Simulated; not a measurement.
# How much does Li in Al(111), 2x2 scatter?

Aim: the resistance that Li in Al(111), 2x2 adds to the host.

Calculated with an electronic-structure code; plane-wave DFT, PBE, PAW files; ballistic transport by layer matching (Landauer), zero bias; PAW set soft_1, in the first sound run; inputs show where later runs differ.

## 1. Starting point

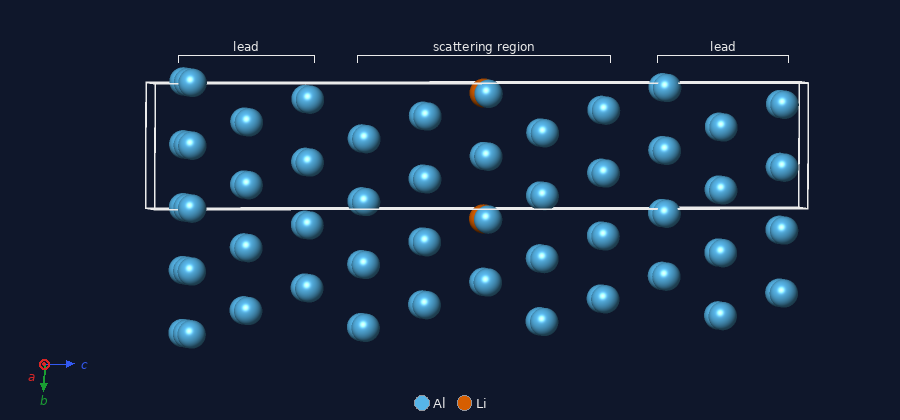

The cell as given, from the side, with the c axis across the page (aluminium blue, lithium orange). 1×2×1 cells are drawn. Some periodic images of atoms are drawn too.

The cell holds 44 atoms: 43 Al and 1 Li. Cell: a = 5.725 Å, b = 5.725 Å, c = 25.761 Å, α = 86.8°, β = 93.2°, γ = 120.0°. It derives from Al. Regions: lead, 24 atoms (24 Al); scattering region, 20 atoms (19 Al and 1 Li). The structure is stacked along c, and the current runs across the ab planes.

## 2. Transmission at ideal sites

The defect sits in one plane of the supercell, all atoms on ideal sites; the layers about the cell's end are the lead. The mesh across the current, 12×12, is finer than the density's, because channels open and close sharply across the zone. Energies from -0.1 to 0.1 eV in steps of 0.05 eV are too few for the program's thermal sum, so it prints no conductance; for a metal the transmission near the Fermi level serves, at a fraction of the cost.

input.yaml

```yaml
crystal:
  lattice:
    - [5.7246940741, 0.0, 0.0]
    - [-2.862347037, 4.957730497, 0.0]
    - [-1.4311735185, 0.8262884162, 25.7080622609]
  atoms:
    - { symbol: Al, position: [0.0075757576, 0.9924242424, 0.0454545455] }
    - { symbol: Al, position: [0.0075757576, 0.4924242424, 0.0454545455] }
    - { symbol: Al, position: [0.5075757576, 0.9924242424, 0.0454545455] }
    - { symbol: Al, position: [0.5075757576, 0.4924242424, 0.0454545455] }
    - { symbol: Al, position: [0.1893939394, 0.3106060606, 0.1363636364] }
    - { symbol: Al, position: [0.1893939394, 0.8106060606, 0.1363636364] }
    - { symbol: Al, position: [0.6893939394, 0.3106060606, 0.1363636364] }
    - { symbol: Al, position: [0.6893939394, 0.8106060606, 0.1363636364] }
    - { symbol: Al, position: [0.3712121212, 0.1287878788, 0.2272727273] }
    - { symbol: Al, position: [0.3712121212, 0.6287878788, 0.2272727273] }
    - { symbol: Al, position: [0.8712121212, 0.1287878788, 0.2272727273] }
    - { symbol: Al, position: [0.8712121212, 0.6287878788, 0.2272727273] }
    - { symbol: Al, position: [0.053030303, 0.946969697, 0.3181818182] }
    - { symbol: Al, position: [0.053030303, 0.446969697, 0.3181818182] }
    - { symbol: Al, position: [0.553030303, 0.946969697, 0.3181818182] }
    - { symbol: Al, position: [0.553030303, 0.446969697, 0.3181818182] }
    - { symbol: Al, position: [0.2348484848, 0.2651515152, 0.4090909091] }
    - { symbol: Al, position: [0.2348484848, 0.7651515152, 0.4090909091] }
    - { symbol: Al, position: [0.7348484848, 0.2651515152, 0.4090909091] }
    - { symbol: Al, position: [0.7348484848, 0.7651515152, 0.4090909091] }
    - { symbol: Li, position: [0.4166666667, 0.0833333333, 0.5] }
    - { symbol: Al, position: [0.4166666667, 0.5833333333, 0.5] }
    - { symbol: Al, position: [0.9166666667, 0.0833333333, 0.5] }
    - { symbol: Al, position: [0.9166666667, 0.5833333333, 0.5] }
    - { symbol: Al, position: [0.0984848485, 0.9015151515, 0.5909090909] }
    - { symbol: Al, position: [0.0984848485, 0.4015151515, 0.5909090909] }
    - { symbol: Al, position: [0.5984848485, 0.9015151515, 0.5909090909] }
    - { symbol: Al, position: [0.5984848485, 0.4015151515, 0.5909090909] }
    - { symbol: Al, position: [0.2803030303, 0.2196969697, 0.6818181818] }
    - { symbol: Al, position: [0.2803030303, 0.7196969697, 0.6818181818] }
    - { symbol: Al, position: [0.7803030303, 0.2196969697, 0.6818181818] }
    - { symbol: Al, position: [0.7803030303, 0.7196969697, 0.6818181818] }
    - { symbol: Al, position: [0.4621212121, 0.0378787879, 0.7727272727] }
    - { symbol: Al, position: [0.4621212121, 0.5378787879, 0.7727272727] }
    - { symbol: Al, position: [0.9621212121, 0.0378787879, 0.7727272727] }
    - { symbol: Al, position: [0.9621212121, 0.5378787879, 0.7727272727] }
    - { symbol: Al, position: [0.1439393939, 0.8560606061, 0.8636363636] }
    - { symbol: Al, position: [0.1439393939, 0.3560606061, 0.8636363636] }
    - { symbol: Al, position: [0.6439393939, 0.8560606061, 0.8636363636] }
    - { symbol: Al, position: [0.6439393939, 0.3560606061, 0.8636363636] }
    - { symbol: Al, position: [0.3257575758, 0.1742424242, 0.9545454545] }
    - { symbol: Al, position: [0.3257575758, 0.6742424242, 0.9545454545] }
    - { symbol: Al, position: [0.8257575758, 0.1742424242, 0.9545454545] }
    - { symbol: Al, position: [0.8257575758, 0.6742424242, 0.9545454545] }
kpoints:
  mp_grid: { grid: [5, 5, 1] }
hamiltonian:
  xc: pbe
  pseudopotentials: { kind: paw, paw: { folder: soft_1 } }
scf:
  occupations: { method: fermi_dirac, width: 0.1 }
output:
  transmission: { leads: [[0, 4]], kmesh: [12, 12], e_range: [-0.1, 0.1], de: 0.05 }
  write_potential: true
  write_density: true
  volumetric_format: npy
  elf: true
```

Started as:

```bash
dft run input.yaml --threads 4 --pin off --max-ram 15360MiB --backend cpu --events-out ev --progress --plain --runs-dir out
```

Numbers of over 12 decimals in the logs are rounded to 6 here.

The log of the run:

```text
Engine: dft, aarch64-unknown-linux-gnu
Pseudopotentials: kind: paw
Pseudopotential: Al, paw, valence charge 3, recommended cutoff 420 eV (normal), soft_1/Al.paw
Pseudopotential: Li, paw, valence charge 3, recommended cutoff 420 eV (normal), soft_1/Li.paw
Functional definition: PBE
  parameter kappa = 0.804
  parameter beta = 0.066725
  exchange = pbe_x(kappa = kappa, mu = beta*pi^2/3)
  correlation = pbe_c(beta = beta)
Crystal: 44 atoms, lattice volume = 729.633 Å³
Basis set: ecut = 420 eV, 14337 PW (Γ)
Bands: 110, of which v1, the nominal top of the filled ones, is band 66 counted from 1 (65 counted from 0)
Symmetry: 4 space group operations
Space group: C2/m (ITA 12), of the structure as read, at distance tolerance 9.0e-5 Å
k-points: 9 of 25
Non-local potential: Al, projectors of the file, l = 0: 2, l = 1: 2, l = 2: 1
Non-local potential: Li, projectors of the file, l = 0: 3, l = 1: 2, l = 2: 1
PAW form: soft (Blöchl's): semilocal exchange-correlation on the pseudo side does not see the compensation charge
PAW one-centre angular grid: Al, 110 points (default); XC on 64 Gauss nodes
PAW one-centre angular grid: Li, 110 points (default); XC on 96 Gauss nodes
Initial density: superposition of atomic densities (chi_scale 0.1, normalization cell, long waves kept (reshape's long-wave potential 0.53 eV rms))
Initial wavefunctions: pseudopotential atomic-orbital guess
Functional: x = pbe(κ = 0.804, μ = 0.219515), c = pbe(β = 0.066725)
SCF iter   1: F=—  HF=-23322.246634 eV  |F-HF|=—  |Δ(HF+E_count)|=         —  Δρ=2.63e-2  dr2=2.04e2  ethr=3.10e-3  ⟨swp⟩=6.9  Hψ=5152  notcnv=0  defer=13
preconditioner: auto → Kerker (q_TF=auto, 2.052 Å⁻¹)  [metal: Δε(μ)=0.055 eV  Ē_g=6.690 eV  σ=0.100 eV  W_gap=0.14  n_scr=94 (ndim 8)  ℏωp=15.7 eV  f_vac=0.000  D(μ)=18.44/eV (n_scr^D=100)]
SCF iter   2: F=—  HF=-23319.322716 eV  |F-HF|=—  |Δ(HF+E_count)|=    2.92e0  Δρ=1.63e-2  dr2=5.02e1  ethr=3.10e-3  ⟨swp⟩=3.0  Hψ=1277  notcnv=0  defer=84
SCF iter   3: F=—  HF=-23317.721729 eV  |F-HF|=—  |Δ(HF+E_count)|=    1.60e0  Δρ=2.98e-3  dr2=1.30e-1  ethr=3.10e-3  ⟨swp⟩=2.8  Hψ=1223  notcnv=0  defer=86
SCF iter   4: F=—  HF=-23317.679180 eV  |F-HF|=—  |Δ(HF+E_count)|=   4.25e-2  Δρ=6.59e-4  dr2=6.11e-3  ethr=9.81e-5  ⟨swp⟩=1.6  Hψ=1007  notcnv=0  defer=97
SCF iter   5: F=—  HF=-23317.677149 eV  |F-HF|=—  |Δ(HF+E_count)|=   2.03e-3  Δρ=1.03e-4  dr2=6.69e-4  ethr=4.63e-6  ⟨swp⟩=2.8  Hψ=1375  notcnv=0  defer=93
SCF iter   6: F=—  HF=-23317.677117 eV  |F-HF|=—  |Δ(HF+E_count)|=   3.18e-5  Δρ=2.56e-5  dr2=4.35e-5  ethr=5.07e-7  ⟨swp⟩=1.6  Hψ=902  notcnv=0  defer=93
SCF iter   7: F=—  HF=-23317.677131 eV  |F-HF|=—  |Δ(HF+E_count)|=   1.41e-5  Δρ=5.74e-6  dr2=2.79e-6  ethr=3.30e-8  ⟨swp⟩=1.8  Hψ=975  notcnv=0  defer=93
SCF iter   8: F=—  HF=-23317.677131 eV  |F-HF|=—  |Δ(HF+E_count)|=   1.45e-7  Δρ=1.09e-6  dr2=1.24e-7  ethr=2.11e-9  ⟨swp⟩=1.8  Hψ=1213  notcnv=0  defer=93
SCF iter   9: F=-23317.677131 eV  HF=-23317.677131 eV  |F-HF|=6.33e-10  |Δ(HF+E_count)|=   7.88e-9  Δρ=1.79e-7  dr2=7.70e-10  ethr=7.58e-11  ⟨swp⟩=21.0  Hψ=4114  notcnv=0
SCF 1 converged in 9 iterations: F = -23317.677131 eV  dr2 = 7.70e-10
  greatest PAW one-centre occupation: 1.000 electrons in one spin orbital (limit 2), on the Li atom at site 20 (counted from 0), in its partial waves of l = 0
transmission: 142 of 1376 steps passed
transmission: 278 of 1376 steps passed
[...]
transmission: 1376 of 1376 steps passed
SCF converged after 9 iterations
Free energy (F): -23317.677131 eV
Harris-Foulkes:  -23317.677131 eV  (|F-HF|=6.33e-10)
Internal energy: -23317.025017 eV  (E = F + TS)
E sigma→0 (E₀):  -23317.351074 eV
Entropy (-TS):   -0.652114 eV (-14.821 meV/atom)
Fermi energy:    7.814356 eV
--- Per-component energies (eV) ---
  E_band       = 361.116539
  E_kinetic    = 978.717643
  E_local      = 314.690417  (includes V_loc(G=0)·N_el)
  E_nonlocal   = 409.746865
  E_hartree    = 43.633934
  E_xc         = -1626.384022
  E_vxc        = -1261.787264  (∫ρ·V_xc dr)
  E_paw        = -20208.147956  (= ΣΔE_a)
  E_vpaw       = -167.519065  (= ΣTr[D̂ρ^β])
  E_aug_tail   = 0.000164  (compensation charges beyond the density's cutoff)
  E_ewald      = -3229.282062
  E_smearing   = -0.652114  (= −TS)
  E_closure    = -0.000000  (closes the sum)
  Σ components = -23317.677131   (vs F -23317.677131, Δ=0.00e0)
--- Band table (eV; the first three rows and the last of 9) ---
  k-point 0: bands = [... 62 lower, 6.5461, 6.5723, 6.5817, 6.6637, 6.6727, 7.0248, 7.2996, 7.3305, ... 40 higher]
  k-point 1: bands = [... 62 lower, 6.7959, 6.8308, 6.9229, 7.1199, 7.2471, 7.4421, 7.5561, 7.6066, ... 40 higher]
  k-point 2: bands = [... 62 lower, 7.8502, 7.8833, 7.9373, 8.0183, 8.0659, 8.0958, 8.1404, 8.2040, ... 40 higher]
  k-point 8: bands = [... 62 lower, 7.8080, 7.8852, 7.8896, 7.9499, 7.9758, 8.0659, 8.1362, 8.1606, ... 40 higher]
--- Transmission ---
  basis      : 253 plane waves across, 32 finite elements along
  points     : 43, standing for a mesh of 12 x 12
  energies   : 5 from -0.100000 to 0.100000 eV about the Fermi level, 0.050000 eV apart; the leads are filled to 0.000000 eV, and channels, transmission and decay are at 0.000000 eV
  crystal 0  : Al4, at the sites [0, 4], period 2.3371 Å, over 23.37 Å; its Hamiltonian steps by up to 9.0 meV
    offset         : up to 0.0000 Å between an atom of the period and one for which it stands
    channels       : 5.590278e0 a spin
    conductance    : none, the energies end too early or step too widely for 300 K: set another output.transmission.e_range or a lower de, or, where they end at an eighth of basis.ecutwfc, a higher one
  junction   : crystal 0 to crystal 0, 0.70 to 24.07 Å
    transmission   : 4.571168e0 a spin
    conductance    : none, the energies end too early or step too widely for 300 K: set another output.transmission.e_range or a lower de, or, where they end at an eighth of basis.ecutwfc, a higher one
```

Wall time 5.7 min (4 threads of Arm Neoverse V1, shared host); peak memory 2.5 GiB.

In the SCF lines HF is the Harris–Foulkes energy and dr2 the Hartree energy of the density residual, in eV; the loop may stop once dr2 is under the threshold and the program's other checks hold. Hψ counts applications of the Hamiltonian.

Numbers from this step:

```yaml
free_energy: -23317.6771 eV
energy_at_zero_smearing: -23317.3511 eV
fermi_energy: 7.814 eV
cell_area: 28.38 Å²
transmission_per_spin_nearest_the_fermi_level: 4.571
open_channels_per_spin_nearest_the_fermi_level: 5.590
step_of_the_lead_s_potential: 9 meV
```

Per spin. Table of transmission, zone mean by energy, zero at the Fermi level:

```tsv
energy (eV)	transmission, zone mean
-0.1000	4.62
-0.0500	4.58
0.0000	4.57
0.0500	4.61
0.1000	4.63
```

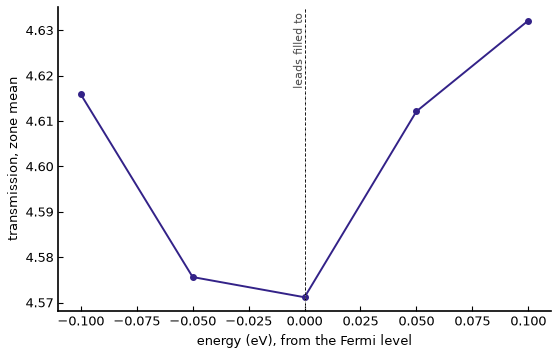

Transmission, zone mean against energy.

Per spin. The open channels, zone mean, lead by energy, zero at the Fermi level:

```tsv
energy (eV)	open channels, zone mean, lead
-0.1000	5.59
-0.0500	5.59
0.0000	5.59
0.0500	5.51
0.1000	5.67
```

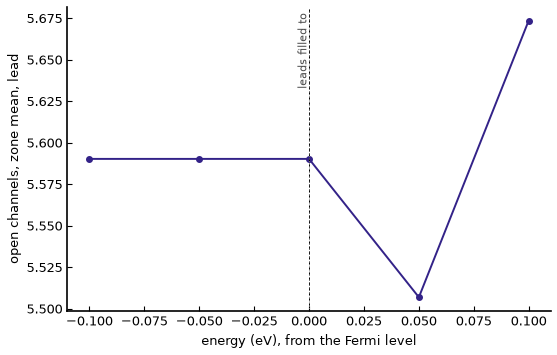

Open channels, zone mean, lead, plotted against energy.

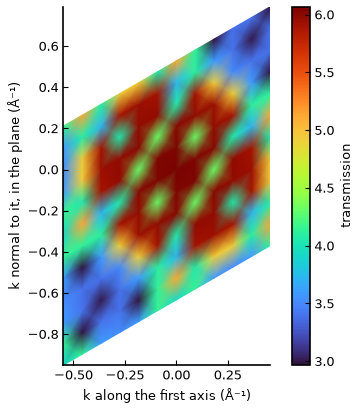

Transmission over k1 and k2. At 0.0000 eV from the Fermi level.

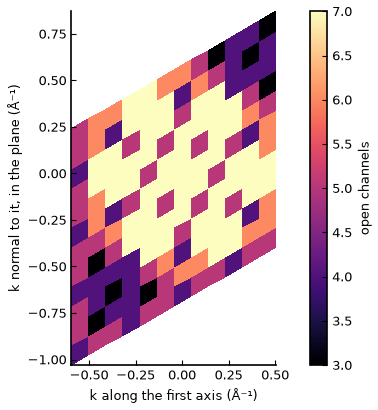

Open channels over k1 and k2. At 0.0000 eV from the Fermi level.

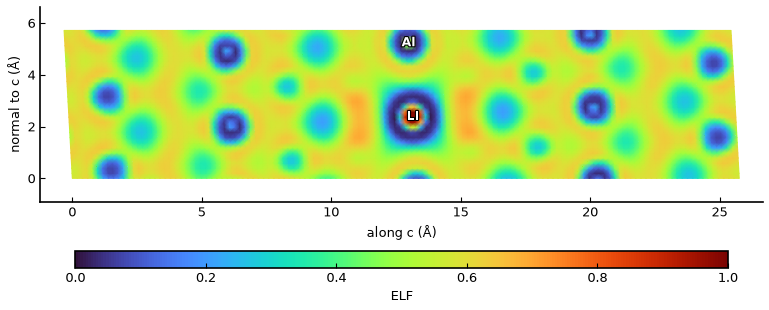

ELF in the ca plane at fractional y = 0.083, with atoms of Li and Al within 0.2 Å of it. It is the smooth field of the valence electrons, not physical close to the nuclei.

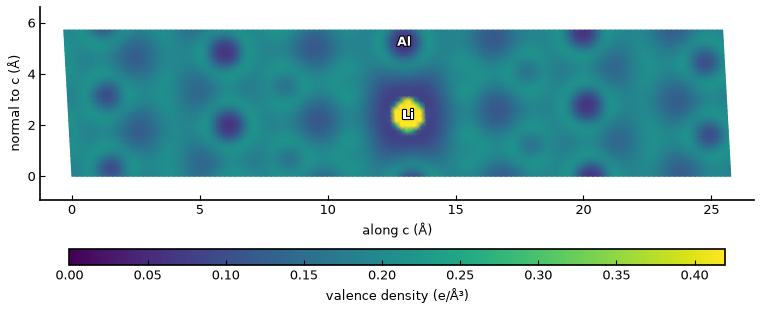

Valence density in the ca plane at fractional y = 0.083, with atoms of Li and Al within 0.2 Å of it. It is the smooth field of the valence electrons, not physical close to the nuclei.

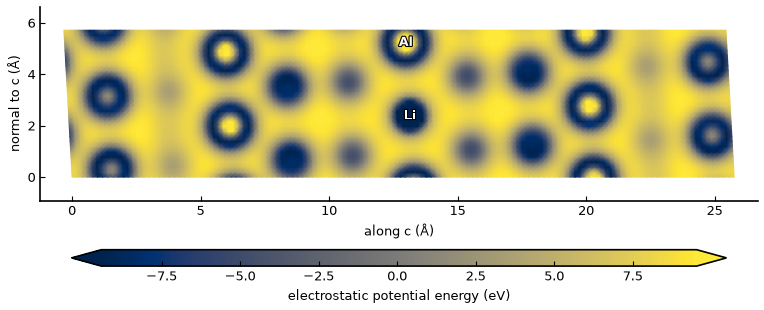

Electrostatic potential energy in the ca plane at fractional y = 0.083, with atoms of Li and Al within 0.2 Å of it. With pseudopotentials it is smooth inside the atoms' cores, unlike the true potential.

Over the solved energies the transmission per spin lies between 4.57 and 4.63, out of 5.59 channels of the lead on average (up to 5.67).

## 3. Resistance at ideal sites

This step: plane-wave DFT, PBE, PAW files; ballistic transport by layer matching (Landauer), zero bias; area resistance of the defect plane and resistivity an atomic per cent; PAW set soft_1.

This step gave:

* area resistance: 0.1402 fΩ m²
* T over the leads' mean channel count: 0.8245
* resistivity per at.% scaled from this dense plane, with the factor 3/4 for isotropic scattering: 1.799 µΩ cm

Averaged over the energies near the Fermi level, 82.5 % of the channels pass, which makes 0.140 fΩ m².

By hand, with T and the leads' channels N averaged over the energies near the Fermi level: RA = A (h/2e²)(1/T − 1/N) = 28.38×10⁻²⁰ m² × 12 906 Ω × (1/4.586 − 1/5.562) = 0.140 fΩ m². Per atomic per cent: RA × A / V_atom × 0.01 × 3/4 = 1.80 µΩ cm, with the host's V_atom = 16.58 Å³.

(Continued in part 2 of 2.)

[Logs are printed without paths, hosts, clocks, repeated set-up lines and the standing remarks that a program may print on its own settings, such as how far it seeks lower states.]

[Hosts, paths, dates, database ids (printed as entryN), source tags and the programs' standing remarks are cut or masked in the printed files.]
